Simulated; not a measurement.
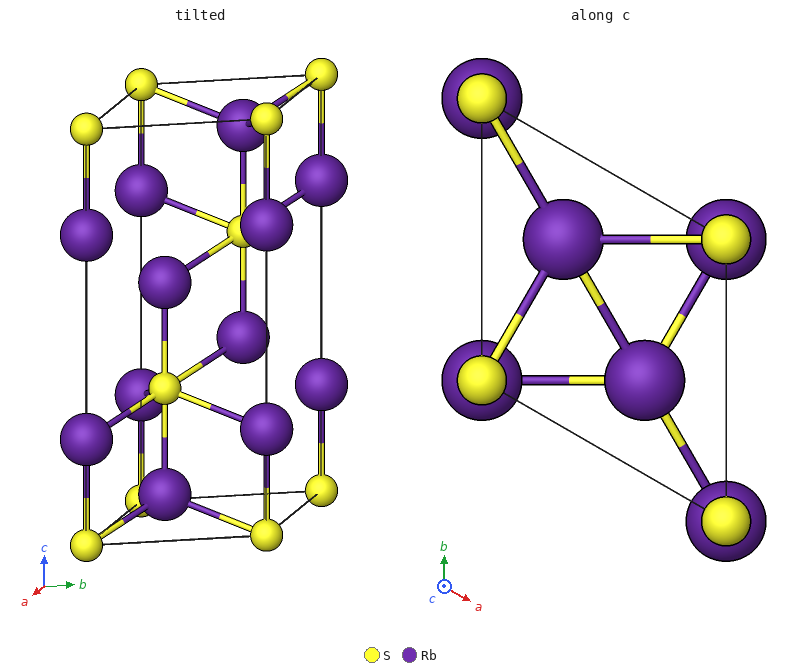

Ball-and-stick representation of a periodic structure, projected slightly off an axis and along the c axis. Atoms at the boundary of the conventional unit cell (the box) are drawn once for each face, edge or corner they touch.

Rb₂S, space group R-3m (No. 166), a = 5.493 Å, b = 5.493 Å, c = 12.794 Å, α = 90.00°, β = 90.00°, γ = 120.00°. The structure was taken from a structure type filled with these elements by a generator (whether the compound takes this form wasn't checked). The cell was then strained or its atoms displaced on purpose. The program was used for an electronic-structure calculation on it.

This one geometry was computed with an electronic-structure code (DFT, plane waves, PAW) at three levels of theory: HSE06, r2SCAN and PBE. It was relaxed with r2SCAN and then strained.

> How does the band gap change with the level of theory?

PBE: a gap of 2.11 eV, indirect; r2SCAN: a gap of 2.45 eV, indirect; HSE06: a gap of 3.02 eV, indirect.

> Collect the results in a table.

| level | cutoff (eV) | k-mesh of the run's cell | gap (eV) | pressure (GPa) |
| --- | --- | --- | --- | --- |
| HSE06 | 420 | 4×4×4 | 3.02 | 1.0 |
| r2SCAN | 500 | 6×6×6 | 2.45 | 1.0 |
| PBE | 420 | 6×6×6 | 2.11 | 1.4 |

Gaps are taken on the k-mesh, the band path or extra points of each run.

Wall times with 3 atoms in the input: PBE single point, 3.3 s; r2SCAN single point, 7.6 s; HSE06 single point, 79 s. They ran on 4 threads (processor not recorded). Launch command: `dft run input.yaml --threads 4 --pin off --max-ram 3686MiB --backend cpu --events-out ev --progress --plain --runs-dir out`. This isn't a like-for-like benchmark. The program was a development build.
